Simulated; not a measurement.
System: Zn, space group Im-3m (No. 229).

The given structure:
```
Zn
1.0
    -1.58387    1.58387    1.58387
     1.58387   -1.58387    1.58387
     1.58387    1.58387   -1.58387
Zn
1
Direct
  0.00000 0.00000 0.00000
```

Input of one of the runs behind the figure:
```
crystal:
  lattice:
    - [-1.5624645614, 1.5624645614, 1.5624645614]
    - [1.5624645614, -1.5624645614, 1.5624645614]
    - [1.5624645614, 1.5624645614, -1.5624645614]
  atoms:
    - { symbol: Zn, position: [0.0, 0.0, 0.0] }
hamiltonian:
  xc: revpbe
  pseudopotentials:
    kind: paw
    paw:
      Zn: "pseudopotentials/Zn.paw"
basis:
  ecutwfc: 420
  fft_grid_basis: typed
kpoints:
  mp_grid: { grid: [16, 16, 16], shift: [0, 0, 0] }
magnetization:
  spin_polarized: false
scf:
  occupations: { method: fermi_dirac, width: 0.1 }
  lower_state_search: "off"
output:
  stress: true
```

Calculation: plane-wave DFT, scalar-relativistic PAW made under PBE with cores redone for the functional, no dispersion; the given relaxed cell is scaled uniformly, energy at zero smearing counts from the unscaled cell, pressure at the given Fermi-Dirac smearing is positive in compression. Level: revPBE, no spin polarisation.

| setting | value |
| --- | --- |
| wave cutoff | 420 eV |
| smearing width | 0.1 eV |
| k mesh | 16×16×16 |

V(given) is 15.89 Å³/atom.

What does the calculation give for the energy change per atom and pressure against V/V(given)? The V/V(given) takes the values 0.88, 0.92, 0.96, 1.00, 1.04, 1.08, 1.12.

A third-order Birch–Murnaghan fit gives V0 = 15.96 Å³/atom, B0 = 56.7 GPa and B′ = 5.2. The energy change per atom is 56.71 meV at V/V(given) 0.88 and 29.96 meV at 1.12; the lowest computed point is at V/V(given) 1.00 (0.00 meV), and no other minimum shows. The pressure falls from 10.57 GPa at V/V(given) 0.88 to −4.63 GPa at 1.12, and changes sign near 1.00.

| V/V(given) | energy change per atom (meV) | pressure (GPa) |
| --- | --- | --- |
| 0.88 | 56.71 | 10.57 |
| 0.92 | 23.77 | 6.22 |
| 0.96 | 5.98 | 2.84 |
| 1.00 | 0.00 | 0.20 |
| 1.04 | 3.31 | −1.85 |
| 1.08 | 13.84 | −3.43 |
| 1.12 | 29.96 | −4.63 |

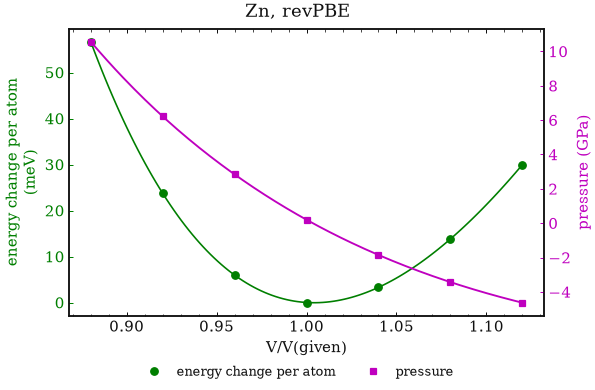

Cost: 7 timed runs behind this (revPBE equation of state) took 0.96 to 1.7 s of wall time each (median 1.1 s), on 2 threads of Arm Neoverse V1. The hosts were shared, and the program was a development build.
